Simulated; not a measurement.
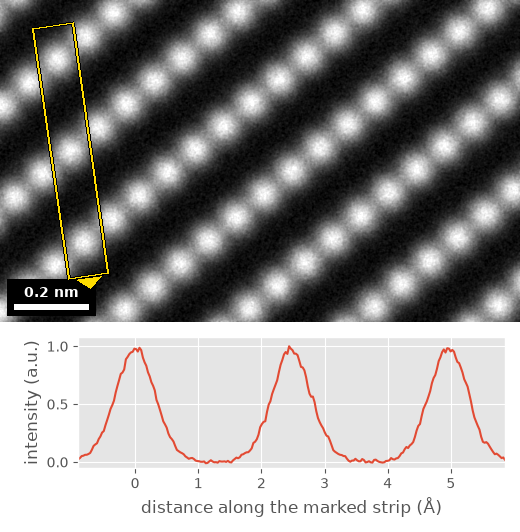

HAADF-like image of W (R-3m, No. 166) along [310]. Simulated incoherent Z contrast: every atom adds Z^1.7 spread by a probe of 0.69 Å full width; channelling and multiple scattering are left out. The probe carries 25 % of its weight in a tail 2.5 times as wide. The display is stretched by a gamma of 0.8; percentages refer to the linear signal. Shot noise was added. Atomic positions: the end point of a relaxation with the program, DFT r2SCAN, scalar-relativistic, plane waves, PAW; the starting structure was generated, so it need not be a known form of this composition.

```yaml
crystal:
  lattice:
    - [2.98640, 0.00000, 0.00000]
    - [-1.49320, 2.58630, 0.00000]
    - [0.00000, 0.00000, 6.34690]
  atoms:
    - { symbol: W, position: [0.00000, 0.00000, 0.00000] }
    - { symbol: W, position: [0.66667, 0.33333, 0.33333] }
    - { symbol: W, position: [0.33333, 0.66667, 0.66667] }
```

The curve is the intensity along the marked strip, in the direction of its arrowhead, with zero distance at the first column. Brightness is counted from the darkest point of the image.

List the columns that the line crosses, with their positions.

```json
{"position (Å)": "0.0", "atoms per repeat along the beam": "1 W", "height (% of the highest)": "100"}
{"position (Å)": "2.5", "atoms per repeat along the beam": "1 W", "height (% of the highest)": "100"}
{"position (Å)": "5.0", "atoms per repeat along the beam": "1 W", "height (% of the highest)": "100"}
```

The r2SCAN cell relaxation behind this took 2.9 min of wall time on one thread (processor not recorded). The program was a development build.
